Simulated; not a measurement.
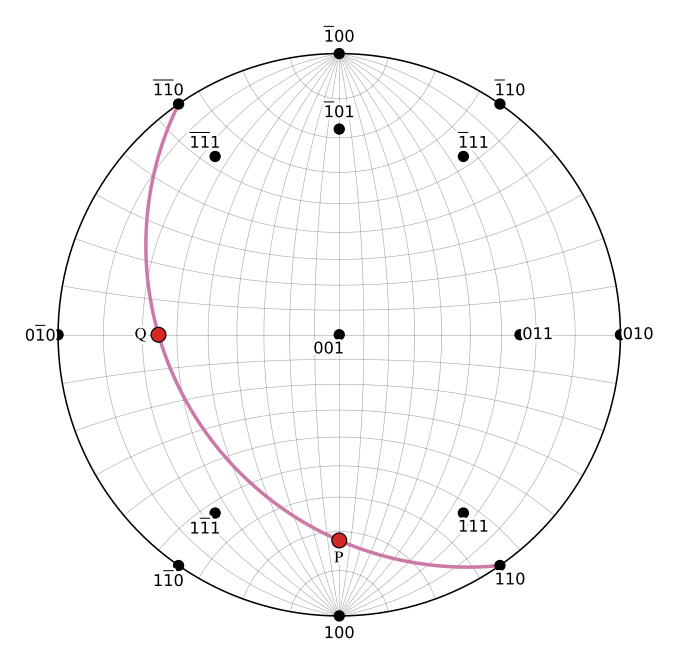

Stereographic projection of plane normals (upper hemisphere) centred on (0 0 1). Crystal: Nb, the end point of a relaxation with the program, DFT PBEsol, scalar-relativistic, plane waves, PAW; the starting structure was generated, so it need not be a known form of this composition. All values are computed from the atomic coordinates in the standard setting (tolerance 0.002 Å).

a = 3.184 Å, b = 4.574 Å, c = 10.020 Å, α = 90.00°, β = 90.00°, γ = 90.00°.

### Index the poles marked P, Q.

P is (1 0 1), 72.4° from the centre; Q is (0 −1 1), 65.5° from the centre.

### Which zone does the coloured great circle trace?

The zone [1 −1 −1]: its poles satisfy h − k − l = 0.

### What is the angle between the normals of (0 −1 0) and (1 −1 1), and what are their d_hkl = 1/|g|?

56.4°; d = 4.574 Å and 2.529 Å.

Time and hardware: the PBEsol cell relaxation behind this (2 atoms in its input) needed 3.1 min on one thread (processor not recorded). The program was a development build.
